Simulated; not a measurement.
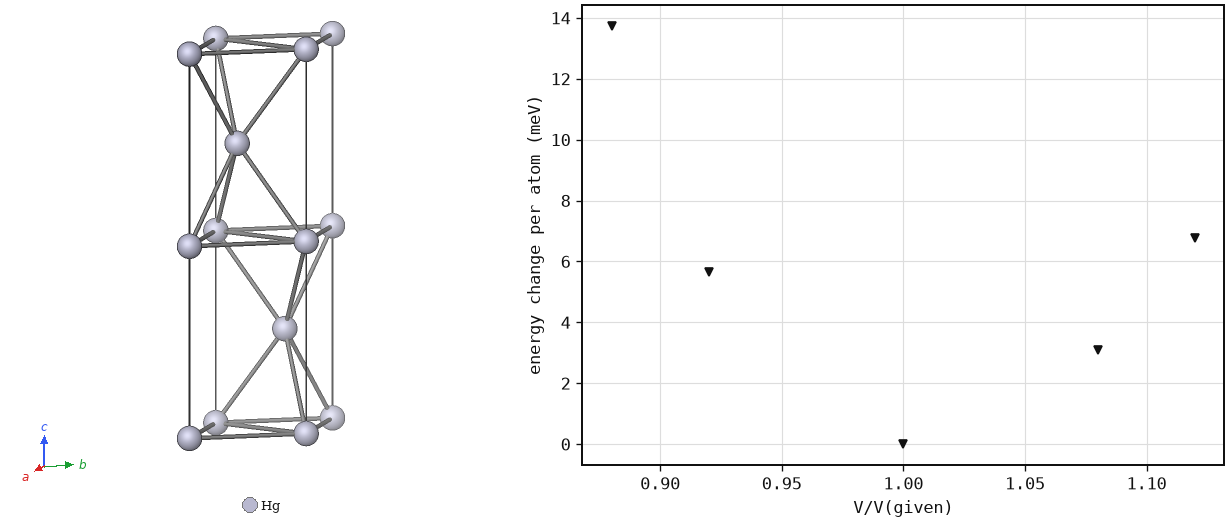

The plot gives the computed energy change per atom against V/V(given) for Hg, space group P6_3/mmc (No. 194). The conventional cell is drawn beside the plot.

The given structure:
```yaml
crystal:
  lattice:
    - [3.56723, 0.00000, 0.00000]
    - [-1.78361, 3.08931, 0.00000]
    - [0.00000, 0.00000, 11.30080]
  atoms:
    - { symbol: Hg, position: [0.00000, 0.00000, 0.00000] }
    - { symbol: Hg, position: [0.00000, 0.00000, 0.50000] }
    - { symbol: Hg, position: [0.33333, 0.66667, 0.25000] }
    - { symbol: Hg, position: [0.66667, 0.33333, 0.75000] }
```

Calculation: plane-wave DFT, scalar-relativistic PAW made under PBE with cores redone for the functional, no dispersion; the given relaxed cell is scaled uniformly, energy at zero smearing counts from the unscaled cell, pressure at the given Fermi-Dirac smearing is positive in compression. Level: PBE, no spin polarisation.

wave cutoff 420 eV; smearing width 0.1 eV; k mesh 12×12×4.

V(given) is 31.13 Å³/atom.

The points at V/V(given) 0.96 and 1.04 are left out of the plot. What values does the calculation give there?

```tsv
V/V(given)	energy change per atom (meV)
0.96	1.48
1.04	0.68
```

Keep in mind: no dispersion: the cell expands far past the measured one.

Run times: 7 timed runs behind this (PBE equation of state; inputs of 4 atoms) took 12 to 20 s of wall time each (median 15 s), on one thread of Intel Xeon Platinum 8259CL (Skylake/Cascade Lake). Launch command: `dft run input.yaml --threads 1 --pin off --max-ram 3584MiB --backend cpu --events-out ev --progress --plain --runs-dir out`. The hosts were shared, so the times are rough. The program was a development build.
